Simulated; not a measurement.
# Photoemission of Si(111) with SH on 50 % of the top atoms and H on the rest

Aim: core-level components, unfolded bands and work function of Si(111) with SH on 50 % of the top atoms and H on the rest.

Method: DFT, PBE, plane-wave PAW, default files, scalar-relativistic.

## Step 1: The structure

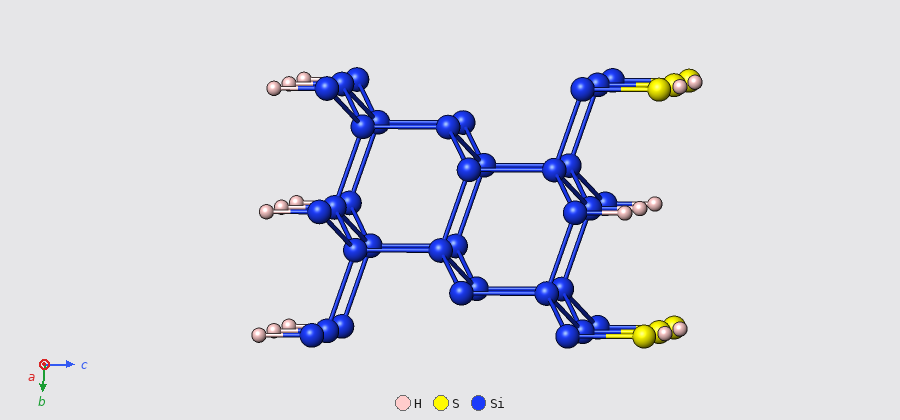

Start, viewed from the side, with the c axis across the page; hydrogen pink, sulfur yellow, silicon blue. Some periodic images of atoms are drawn too.

The cell holds 34 atoms: 8 H, 2 S and 24 Si. Cell: a = 7.679 Å, b = 7.679 Å, c = 24.924 Å, α = 90.0°, β = 90.0°, γ = 60.0°. It derives from Si. How the cell was made: terminated face; group: SH; share of top atoms: 0.5; rest: H; oxygen in back bonds: 0; lower face: H. Regions: ad, 6 atoms (2 S and 4 H); L1, 4 atoms (4 Si); L2, 4 atoms (4 Si); L3, 4 atoms (4 Si); mid, 4 atoms (4 Si); rest, 12 atoms (8 Si and 4 H). Vacuum lies along c.

## Step 2: Relaxation

The cut or typed positions aren't at rest, and spectra shift with geometry, so the relaxation comes first. 12 atoms are held to stand for the bulk. A dipole correction cancels the field between unlike faces.

File input.yaml:

```yaml
crystal:
  lattice:
    - [7.6791796437, 0.0, 0.0]
    - [3.8395898218, 6.6503646517, 0.0]
    - [0.0, 0.0, 24.9237769138]
  atoms:
    - { symbol: H, position: [0.169288916, 0.0, 0.719143691] }
    - { symbol: H, position: [0.669288916, 0.0, 0.719143691] }
    - { symbol: S, position: [0.0, 0.0, 0.707106992] }
    - { symbol: S, position: [0.5, 0.0, 0.707106992] }
    - { symbol: H, position: [0.0, 0.5, 0.677416468] }
    - { symbol: H, position: [0.5, 0.5, 0.677416468] }
    - { symbol: Si, position: [0.0, 0.0, 0.622448876] }
    - { symbol: Si, position: [0.5, 0.0, 0.622448876] }
    - { symbol: Si, position: [0.0, 0.5, 0.622448876] }
    - { symbol: Si, position: [0.5, 0.5, 0.622448876] }
    - { symbol: Si, position: [0.833333333, 0.333333333, 0.591002879] }
    - { symbol: Si, position: [0.333333333, 0.333333333, 0.591002879] }
    - { symbol: Si, position: [0.833333333, 0.833333333, 0.591002879] }
    - { symbol: Si, position: [0.333333333, 0.833333333, 0.591002879] }
    - { symbol: Si, position: [0.833333333, 0.333333333, 0.496664891] }
    - { symbol: Si, position: [0.333333333, 0.333333333, 0.496664891] }
    - { symbol: Si, position: [0.833333333, 0.833333333, 0.496664891] }
    - { symbol: Si, position: [0.333333333, 0.833333333, 0.496664891] }
    - { symbol: Si, position: [0.166666667, 0.166666667, 0.465218895] }
    - { symbol: Si, position: [0.666666667, 0.166666667, 0.465218895] }
    - { symbol: Si, position: [0.166666667, 0.666666667, 0.465218895] }
    - { symbol: Si, position: [0.666666667, 0.666666667, 0.465218895] }
    - { symbol: Si, position: [0.166666667, 0.166666667, 0.370880907] }
    - { symbol: Si, position: [0.666666667, 0.166666667, 0.370880907] }
    - { symbol: Si, position: [0.166666667, 0.666666667, 0.370880907] }
    - { symbol: Si, position: [0.666666667, 0.666666667, 0.370880907] }
    - { symbol: Si, position: [0.0, 0.0, 0.339434911] }
    - { symbol: Si, position: [0.5, 0.0, 0.339434911] }
    - { symbol: Si, position: [0.0, 0.5, 0.339434911] }
    - { symbol: Si, position: [0.5, 0.5, 0.339434911] }
    - { symbol: H, position: [0.0, 0.0, 0.280856309] }
    - { symbol: H, position: [0.5, 0.0, 0.280856309] }
    - { symbol: H, position: [0.0, 0.5, 0.280856309] }
    - { symbol: H, position: [0.5, 0.5, 0.280856309] }
kpoints:
  mp_grid: { grid: [3, 3, 1] }
scf:
  occupations: { method: fermi_dirac, width: 0.02 }
  n_extra_bands: 24
hamiltonian:
  xc: pbe
  pseudopotentials: { kind: paw }
output:
  forces: true
  write_potential: true
  volumetric_format: []
efield:
  axis: 3
  dipole_correction: true
relax:
  f_tol: 0.03
  max_steps: 70
  constraints: [{ sites: [22, 23, 24, 25, 26, 27, 28, 29, 30, 31, 32, 33] }]
```

Started as:

```console
dft run input.yaml --threads 4 --pin off --max-ram 11264MiB --backend cpu --events-out ev --progress --plain --runs-dir out
```

Numbers of over 12 decimals in the logs are rounded to 6 here.

The log of the run:

```text
scf.n_extra_bands = 24 over 58 filled bands (N_el = 116.0): the run solves 82 bands
Engine: dft, aarch64-unknown-linux-gnu
Pseudopotentials: kind: paw
Pseudopotential: H, paw, valence charge 1, recommended cutoff 420 eV (normal), H.paw
Pseudopotential: S, paw, valence charge 6, recommended cutoff 420 eV (normal), S.paw
Pseudopotential: Si, paw, valence charge 4, recommended cutoff 420 eV (normal), Si.paw
Functional definition: PBE
  parameter kappa = 0.804
  parameter beta = 0.066725
  exchange = pbe_x(kappa = kappa, mu = beta*pi^2/3)
  correlation = pbe_c(beta = beta)
Crystal: 34 atoms, lattice volume = 1272.841 Å³
Basis set: ecut = 420 eV, 24809 PW (Γ), exchange–correlation on 108×108×360 points (8 copies of the dense FFT grid, shifted against one another)
Bands: 82, of which v1, the nominal top of the filled ones, is band 58 counted from 1 (57 counted from 0)
Symmetry: 2 space group operations
Space group: P1 (ITA 1), of the structure as read, at distance tolerance 1.1e-4 Å
k-points: 5 of 9 (time reversal used)
Non-local potential: H, projectors of the file, l = 0: 2, l = 1: 1
Non-local potential: S, projectors of the file, l = 0: 2, l = 1: 2, l = 2: 2
Non-local potential: Si, projectors of the file, l = 0: 2, l = 1: 2, l = 2: 2
PAW form: soft (Blöchl's): semilocal exchange-correlation on the pseudo side does not see the compensation charge
PAW one-centre angular grid: H, 110 points (default); XC on 64 Gauss nodes
PAW one-centre angular grid: S, 110 points (default); XC on 64 Gauss nodes
PAW one-centre angular grid: Si, 110 points (default); XC on 64 Gauss nodes
Initial density: superposition of atomic densities (neutral atoms: chi_scale 0, normalization atom), corrected by the library's trained network
Initial wavefunctions: pseudopotential atomic-orbital guess
Functional: x = pbe(κ = 0.804, μ = 0.219515), c = pbe(β = 0.066725)
SCF iter   1: F=—  HF=-17190.485547 eV  |F-HF|=—  |Δ(HF+E_count)|=         —  Δρ=2.00e-3  dr2=6.08e-1  ethr=1.77e-3  p=-0.064 e·Å  D=-9.12e-3 V/Å  ΔV_dip=0.23 eV  dr2_dipole=1.33e-3  V_vac-E_F(+/−)=3.96/3.73 eV  ⟨swp⟩=8.2  Hψ=2285  notcnv=0  defer=29
efield: sawtooth ramp at fractional position 0.9500 (placed from the atoms, in the widest stretch of the axis that holds none; the zero of the levels goes with the place), width 0.1000; the density the first Hamiltonian is built on has a dipole p = -0.064 e·Å; the dipole correction subtracts the counter field D = -9.12e-3 V/Å, which shifts the + side's vacuum level by +0.23 eV against the − side's; the planar-averaged density in the ramp window peaks in size at 4.2e-6 e/Å³
preconditioner: auto → Resta (q_TF=auto, 1.830 Å⁻¹)  ε∞=2.9  [insulator: Δε(μ)=1.076 eV  Ē_g=8.182 eV  σ=0.020 eV  W_gap=1.00  n_scr=134 (ndim 8)  ℏωp=11.2 eV  f_vac=0.494  D(μ)=0.00/eV (n_scr^D=0)  ε∞_Penn≈2.9  vacuum switching on, ρ_ref=4.9e-3 e/Å³]
SCF iter   2: F=—  HF=-17190.398709 eV  |F-HF|=—  |Δ(HF+E_count)|=   8.68e-2  Δρ=9.82e-4  dr2=4.35e-2  ethr=5.24e-4  p=-0.046 e·Å  D=-6.51e-3 V/Å  ΔV_dip=0.16 eV  dr2_dipole=1.78e-3  V_vac-E_F(+/−)=4.36/4.20 eV  ⟨swp⟩=4.0  Hψ=603  notcnv=0  defer=86
SCF iter   3: F=—  HF=-17190.394616 eV  |F-HF|=—  |Δ(HF+E_count)|=   4.09e-3  Δρ=4.37e-4  dr2=4.06e-3  ethr=3.75e-5  p=-0.066 e·Å  D=-9.42e-3 V/Å  ΔV_dip=0.23 eV  dr2_dipole=8.75e-5  V_vac-E_F(+/−)=4.34/4.11 eV  ⟨swp⟩=3.0  Hψ=525  notcnv=0  defer=86
SCF iter   4: F=—  HF=-17190.396121 eV  |F-HF|=—  |Δ(HF+E_count)|=   1.51e-3  Δρ=1.65e-4  dr2=3.34e-3  ethr=3.50e-6  p=-0.050 e·Å  D=-7.17e-3 V/Å  ΔV_dip=0.18 eV  dr2_dipole=1.65e-3  V_vac-E_F(+/−)=4.35/4.17 eV  ⟨swp⟩=2.0  Hψ=708  notcnv=0  defer=86
SCF iter   5: F=—  HF=-17190.395804 eV  |F-HF|=—  |Δ(HF+E_count)|=   3.17e-4  Δρ=5.90e-5  dr2=1.07e-4  ethr=2.88e-6  p=-0.068 e·Å  D=-9.73e-3 V/Å  ΔV_dip=0.24 eV  dr2_dipole=1.82e-5  V_vac-E_F(+/−)=4.40/4.16 eV  ⟨swp⟩=2.0  Hψ=425  notcnv=0  defer=86
SCF iter   6: F=-17190.395814 eV  HF=-17190.395809 eV  |F-HF|=4.59e-6  |Δ(HF+E_count)|=   5.53e-6  Δρ=2.48e-5  dr2=8.93e-6  ethr=1.94e-8  p=-0.067 e·Å  D=-9.53e-3 V/Å  ΔV_dip=0.24 eV  dr2_dipole=2.96e-8  V_vac-E_F(+/−)=4.40/4.16 eV  ⟨swp⟩=10.8  Hψ=3566  notcnv=0
SCF 1 converged in 6 iterations: F = -17190.395814 eV  dr2 = 8.93e-6
  greatest PAW one-centre occupation: 0.860 electrons in one spin orbital (limit 2), on the S atom at site 3 (counted from 0), in its partial waves of l = 0
relax step   1: F+E_penalty+E_count = -17190.39581390 eV  Δ(F+E_penalty+E_count) = +0.000e0 eV  max|allowed force component| = 2.852e0 eV/Å  Δτ_max = 0.0000 Å  (6 SCF iters, dr2 threshold 2.25e-5 eV, accepted)
Initial density: handed on by an earlier stage of this run
Initial wavefunctions: those handed on with the density
iter 1 solved again at ethr=2.20e-4 eV; its pass at ethr=3.10e-3 eV (dr2=2.55e-1 eV) is discarded
SCF iter   1: F=—  HF=-17190.840866 eV  |F-HF|=—  |Δ(HF+E_count)|=         —  Δρ=5.87e-3  dr2=2.54e-1  ethr=2.20e-4  p=-0.067 e·Å  D=-9.53e-3 V/Å  ΔV_dip=0.24 eV  dr2_dipole=2.51e-3  V_vac-E_F(+/−)=4.36/4.13 eV  ⟨swp⟩=2.0  Hψ=1530  notcnv=0  defer=76
efield: sawtooth ramp at fractional position 0.9500 (handed on by an earlier solve), width 0.1000; the density the first Hamiltonian is built on has a dipole p = -0.067 e·Å; the dipole correction subtracts the counter field D = -9.53e-3 V/Å, which shifts the + side's vacuum level by +0.24 eV against the − side's; the planar-averaged density in the ramp window peaks in size at 1.1e-6 e/Å³
preconditioner: auto → Resta (q_TF=auto, 1.830 Å⁻¹)  ε∞=2.9  [insulator: Δε(μ)=1.059 eV  Ē_g=8.102 eV  σ=0.020 eV  W_gap=1.00  n_scr=134 (ndim 8)  ℏωp=11.2 eV  f_vac=0.489  D(μ)=0.00/eV (n_scr^D=0)  ε∞_Penn≈2.9  vacuum switching on, ρ_ref=4.8e-3 e/Å³]
SCF iter   2: F=—  HF=-17190.807297 eV  |F-HF|=—  |Δ(HF+E_count)|=   3.36e-2  Δρ=2.91e-3  dr2=6.01e-2  ethr=2.19e-4  p=-0.103 e·Å  D=-1.47e-2 V/Å  ΔV_dip=0.37 eV  dr2_dipole=2.29e-4  V_vac-E_F(+/−)=4.47/4.11 eV  ⟨swp⟩=1.6  Hψ=376  notcnv=0  defer=76
SCF iter   3: F=—  HF=-17190.805387 eV  |F-HF|=—  |Δ(HF+E_count)|=   1.91e-3  Δρ=5.04e-4  dr2=1.96e-2  ethr=5.18e-5  p=-0.068 e·Å  D=-9.70e-3 V/Å  ΔV_dip=0.24 eV  dr2_dipole=1.00e-2  V_vac-E_F(+/−)=4.41/4.17 eV  ⟨swp⟩=3.4  Hψ=768  notcnv=0  defer=76
SCF iter   4: F=—  HF=-17190.802520 eV  |F-HF|=—  |Δ(HF+E_count)|=   2.87e-3  Δρ=1.71e-4  dr2=8.01e-4  ethr=1.69e-5  p=-0.113 e·Å  D=-1.60e-2 V/Å  ΔV_dip=0.40 eV  dr2_dipole=2.54e-4  V_vac-E_F(+/−)=4.50/4.10 eV  ⟨swp⟩=3.0  Hψ=530  notcnv=0  defer=76
[...]
SCF iter   5: F=—  HF=-17190.972413 eV  |F-HF|=—  |Δ(HF+E_count)|=   5.44e-5  Δρ=8.77e-6  dr2=1.58e-6  ethr=2.15e-8  p=-0.108 e·Å  D=-1.53e-2 V/Å  ΔV_dip=0.38 eV  dr2_dipole=3.30e-8  V_vac-E_F(+/−)=4.50/4.12 eV  ⟨swp⟩=2.0  Hψ=412  notcnv=0  defer=78
SCF iter   6: F=—  HF=-17190.972413 eV  |F-HF|=—  |Δ(HF+E_count)|=   2.92e-7  Δρ=3.01e-6  dr2=3.15e-7  ethr=1.36e-9  p=-0.108 e·Å  D=-1.53e-2 V/Å  ΔV_dip=0.38 eV  dr2_dipole=1.71e-8  V_vac-E_F(+/−)=4.50/4.12 eV  ⟨swp⟩=2.0  Hψ=622  notcnv=0  defer=78
SCF iter   7: F=-17190.972413 eV  HF=-17190.972413 eV  |F-HF|=7.61e-9  |Δ(HF+E_count)|=   5.96e-8  Δρ=8.83e-7  dr2=1.78e-8  ethr=8.62e-11  p=-0.108 e·Å  D=-1.53e-2 V/Å  ΔV_dip=0.38 eV  dr2_dipole=3.86e-10  V_vac-E_F(+/−)=4.50/4.12 eV  ⟨swp⟩=10.0  Hψ=2723  notcnv=0
SCF 6 converged in 7 iterations: F = -17190.972413 eV  dr2 = 1.78e-8
relax step   6: F+E_penalty+E_count = -17190.97241335 eV  Δ(F+E_penalty+E_count) = -1.754e-3 eV  max|allowed force component| = 1.748e-2 eV/Å  Δτ_max = 0.0237 Å  (7 SCF iters, accepted)
NSCF: frozen V_eff on 5 k-points
the band table was solved once a step of the walk had ended and its energy, with any forces and stress, was formed, with the checks that follow a solve (2847 applications of the Hamiltonian). They found nothing against the state; the energy, forces and stress were not computed again (output.eigenvalues in the input reference)
WARN: The output density's exchange-correlation potential varies sharply where the density is thin. Do not read a vacuum level from v_tot or v_xc, or from such a field of the output density. On a cell that repeats whose density bears no net charge and no dipole along the vacuum's axis use v_es (v_loc + v_h of the components); under efield.dipole_correction with no amplitude use v_es + v_field, which holds any externa [...]
SCF converged after 7 iterations
Free energy (F): -17190.972413 eV
Harris-Foulkes:  -17190.972413 eV  (|F-HF|=7.61e-9)
Internal energy: -17190.972413 eV  (E = F + TS)
E sigma→0 (E₀):  -17190.972413 eV
Fermi energy:    0.286199 eV
Dipole field:    D = -0.015297 V/Å  (p = -0.107599 e·Å, saw-weighted, corrected)
Work function:   Φ+ = 4.4979 eV   Φ− = 4.1167 eV
Levels:          The Fermi level and band energies are counted from a zero that moves with the ramp; work functions are not
--- Per-component energies (eV) ---
  E_band       = -623.559238
  E_kinetic    = 1288.931101
  E_local      = -30594.966417  (includes V_loc(G=0)·N_el)
  E_nonlocal   = 693.513667
  E_hartree    = 14724.601548
  E_xc         = -1587.422789
  E_vxc        = -1384.716137  (∫ρ·V_xc dr)
  E_paw        = -13512.941396  (= ΣΔE_a)
  E_vpaw       = -75.773399  (= ΣTr[D̂ρ^β])
  E_aug_tail   = -0.009685  (compensation charges beyond the density's cutoff)
  E_efield     = 0.000823  (sawtooth field / dipole correction)
  E_vefield    = 0.269060  (∫n·V_field dr)
  E_ewald      = 11797.320734
  E_smearing   = -0.000000  (= −TS)
  E_closure    = -0.000000  (closes the sum)
  Σ components = -17190.972413   (vs F -17190.972413, Δ=0.00e0)
--- Forces (eV/Å), atoms counted from 1 ---
  atom   1  H     -0.01377980    -0.00966308    -0.01748373
  atom   2  H     -0.01377980    -0.00966308    -0.01748373
  atom   3  S      0.00560212     0.01458773     0.01010042
  atom   4  S      0.00560212     0.01458773     0.01010042
  atom   5  H      0.00041310     0.00122810     0.00398968
  atom   6  H      0.00041310     0.00122810     0.00398968
  atom   7  Si     0.00255024     0.00580500     0.00511021
  atom   8  Si     0.00255024     0.00580500     0.00511021
  atom   9  Si    -0.00085238    -0.00009228    -0.00666467
  atom  10  Si    -0.00085238    -0.00009228    -0.00666467
  atom  11  Si     0.00053066    -0.00473453    -0.01120294
  atom  12  Si     0.00053066    -0.00473453    -0.01120294
  atom  13  Si     0.00082793    -0.00433914     0.01286395
  atom  14  Si     0.00082793    -0.00433914     0.01286395
  atom  15  Si    -0.00073274     0.00404123     0.00232382
  atom  16  Si    -0.00073274     0.00404123     0.00232382
  atom  17  Si     0.00009819     0.00194100     0.00011469
  atom  18  Si     0.00009819     0.00194100     0.00011469
  atom  19  Si     0.00151434     0.00049376    -0.00087621
  atom  20  Si     0.00151434     0.00049376    -0.00087621
  atom  21  Si     0.00042602    -0.00395806     0.00010136
  atom  22  Si     0.00042602    -0.00395806     0.00010136
  atom  23  Si    -0.00172510    -0.00094815    -0.06757502
  atom  24  Si    -0.00172510    -0.00094815    -0.06757502
  atom  25  Si     0.00481129    -0.00490559    -0.07968636
  atom  26  Si     0.00481129    -0.00490559    -0.07968636
  atom  27  Si     0.00106469    -0.00018964     0.85295259
  atom  28  Si     0.00106469    -0.00018964     0.85295259
  atom  29  Si    -0.00179937     0.00200292     0.84877963
  atom  30  Si    -0.00179937     0.00200292     0.84877963
  atom  31  H     -0.00061688    -0.00039806    -0.77630676
  atom  32  H     -0.00061688    -0.00039806    -0.77630676
  atom  33  H      0.00166701    -0.00087563    -0.77651385
  atom  34  H      0.00166701    -0.00087563    -0.77651385
  max |Σ_I F_I| component: 5.36e-5 eV/Å
--- Band table (eV; the first three rows and the last of 5) ---
  k-point 0: bands = [... 54 lower, -0.7311, -0.6654, -0.2879, -0.2485, 0.8362, 0.8402, 0.8455, 1.3773, ... 20 higher]
  k-point 1: bands = [... 54 lower, -1.4904, -1.2775, -1.1225, -0.6555, 0.9810, 1.5655, 1.6736, 1.7435, ... 20 higher]
  k-point 2: bands = [... 54 lower, -1.4213, -1.2739, -1.1935, -0.6772, 0.9922, 1.5816, 1.6557, 1.7217, ... 20 higher]
  k-point 4: bands = [... 54 lower, -1.6567, -1.4735, -1.3921, -1.3298, 1.9517, 2.1409, 2.2668, 2.3288, ... 20 higher]
--- Relaxed structure (6 steps of the walk, 6 accepted, 0 SCFs on fresh bases) ---
  F+E_penalty+E_count = -17190.97241335 eV   max|allowed force component| = 1.748e-2 eV/Å
  atoms:
    - { symbol: H, position: [0.094524, 0.078434, 0.720287] }
    - { symbol: H, position: [0.594524, 0.078434, 0.720287] }
    - { symbol: S, position: [-0.010441, -0.017953, 0.710657] }
    - { symbol: S, position: [0.489559, -0.017953, 0.710657] }
    - { symbol: H, position: [-0.000626459, 0.498710, 0.684391] }
    - { symbol: H, position: [0.499374, 0.498710, 0.684391] }
    - { symbol: Si, position: [-0.000737312, -0.00165888, 0.623598] }
    - { symbol: Si, position: [0.499263, -0.00165888, 0.623598] }
    - { symbol: Si, position: [-0.000518382, 0.498202, 0.624178] }
    - { symbol: Si, position: [0.499482, 0.498202, 0.624178] }
    - { symbol: Si, position: [0.832173, 0.332709, 0.592753] }
    - { symbol: Si, position: [0.332173, 0.332709, 0.592753] }
    - { symbol: Si, position: [0.833159, 0.830783, 0.592367] }
    - { symbol: Si, position: [0.333159, 0.830783, 0.592367] }
    - { symbol: Si, position: [0.833679, 0.332787, 0.497847] }
    - { symbol: Si, position: [0.333679, 0.332787, 0.497847] }
    - { symbol: Si, position: [0.833908, 0.833145, 0.497504] }
    - { symbol: Si, position: [0.333908, 0.833145, 0.497504] }
    - { symbol: Si, position: [0.166769, 0.166635, 0.465630] }
    - { symbol: Si, position: [0.666769, 0.166635, 0.465630] }
    - { symbol: Si, position: [0.167377, 0.666090, 0.465585] }
    - { symbol: Si, position: [0.667377, 0.666090, 0.465585] }
    - { symbol: Si, position: [0.166667, 0.166666667, 0.370881] }
    - { symbol: Si, position: [0.666667, 0.166666667, 0.370881] }
    - { symbol: Si, position: [0.166666667, 0.666666667, 0.370881] }
    - { symbol: Si, position: [0.666666667, 0.666666667, 0.370881] }
    - { symbol: Si, position: [0.0, 0.0, 0.339435] }
    - { symbol: Si, position: [0.5, 0.0, 0.339435] }
    - { symbol: Si, position: [0.0, 0.5, 0.339435] }
    - { symbol: Si, position: [0.5, 0.5, 0.339435] }
    - { symbol: H, position: [0.0, 0.0, 0.280856309] }
    - { symbol: H, position: [0.5, 0.0, 0.280856309] }
    - { symbol: H, position: [0.0, 0.5, 0.280856309] }
    - { symbol: H, position: [0.5, 0.5, 0.280856309] }
```

It took 77 s on 4 threads of Arm Neoverse V2, shared host; peak memory 2.3 GiB; 5 min of CPU time.

The steps of the relaxation:

| step | energy less that of the first step (eV) | largest force component (eV/Å) |
| --- | --- | --- |
| 1 | 0.0000 | 2.8523 |
| 2 | -0.4067 | 1.1048 |
| 3 | -0.5134 | 0.8103 |
| 4 | -0.5699 | 0.0633 |
| 5 | -0.5748 | 0.1156 |
| 6 | -0.5766 | 0.0175 |

Forces are held to the 2 operations that the run works with; a distortion that breaks them can't arise in this run.

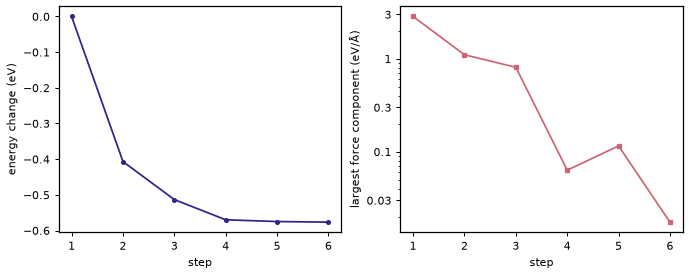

Energy and largest force along the relaxation.

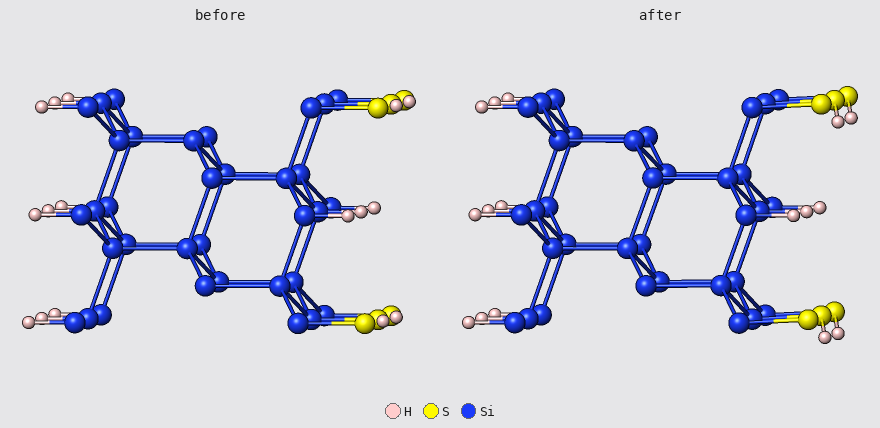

Before and after, at one scale.

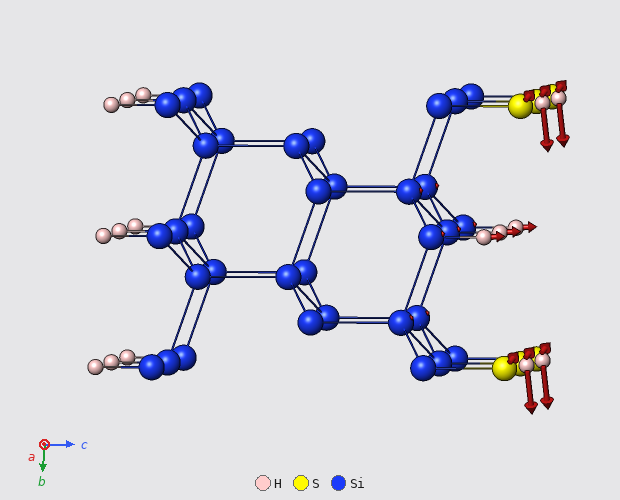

Displacements in the relaxation, exaggerated; the longest in the cell stands for 0.59 Å. Some periodic images of atoms are drawn too.

The atoms that moved most (Å):

| atom | dx | dy | dz | length |
| --- | --- | --- | --- | --- |
| H1 | -0.273 | 0.522 | 0.029 | 0.589 |
| H2 | -0.273 | 0.522 | 0.029 | 0.589 |
| S3 | -0.149 | -0.119 | 0.088 | 0.211 |
| S4 | -0.149 | -0.119 | 0.088 | 0.211 |
| H5 | -0.010 | -0.009 | 0.174 | 0.174 |
| H6 | -0.010 | -0.009 | 0.174 | 0.174 |
| Si10 | -0.011 | -0.012 | 0.043 | 0.046 |
| Si9 | -0.011 | -0.012 | 0.043 | 0.046 |

Numbers from this step:

* free energy: -17190.9724 eV
* Fermi energy: 0.2862 eV
* symmetry operations: 2
* gap on the k-mesh: 1.085 eV
* ionisation potential, upper face: 5.032 eV
* upper vacuum level less the lowest empty level (Kohn–Sham affinity): 3.948 eV
* ionisation potential, lower face: 4.652 eV

The relaxation ends 17 meV an atom lower, with a largest force component of 0.017 eV/Å on the free atoms.

(Continued in part 2 of 3.)

[Logs are printed without paths, hosts, clocks, repeated set-up lines and the standing remarks that a program may print on its own settings, such as how far it seeks lower states.]

[Hosts, paths, dates, database ids (printed as entryN), source tags and the programs' standing remarks are cut or masked in the printed files.]

[Maps of the electrostatic potential energy from the program leave out the sawtooth potential of an applied field or a dipole correction, so their vacuum need not be flat; work functions include it.]
